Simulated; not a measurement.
NdCo3 (space group Pm-3m, No. 221): the input geometry of an electronic-structure calculation (not necessarily at equilibrium); the starting structure was generated, so it need not be a known form of this composition.

```xyz
4
Lattice="3.7467 0.0000 0.0000 0.0000 3.7467 0.0000 0.0000 0.0000 3.7467" Properties=species:S:1:pos:R:3 pbc="T T T"
Nd    0.0000    0.0000    0.0000
Co    0.0000    1.8733    1.8733
Co    1.8733    1.8733    0.0000
Co    1.8733    0.0000    1.8733
```

Bonds are taken as Co–Co below 3 Å; Nd is left out of the net, as the electropositive filling of the structure. Simplification: prune 0- and 1-connected atoms, fold 2-connected ones into links.

Derive the underlying net.

The result is a uninodal 8-connected, three-periodic net: Co is an 8-connected node. It is the reo net, known from the oxygen array of ReO3. It is a single net, without interpenetration.

| node | links | point symbol | coordination sequence |
| --- | --- | --- | --- |
| Co | 8 | 3^8.4^8.5^8.6^4 | 8 30 68 126 180 286 |

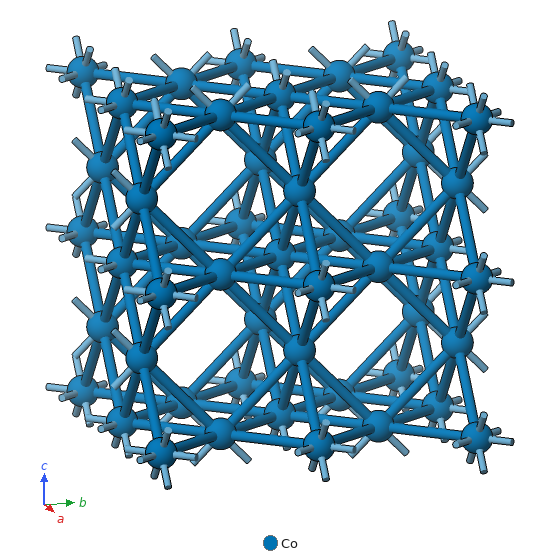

Nodes are coloured by topological kind. Short stubs are edges that leave the cut-out.

The run behind this (4 atoms in its input, 3 SCF iterations) took 22 s of wall time on 4 threads (processor not recorded). The program was a development build.
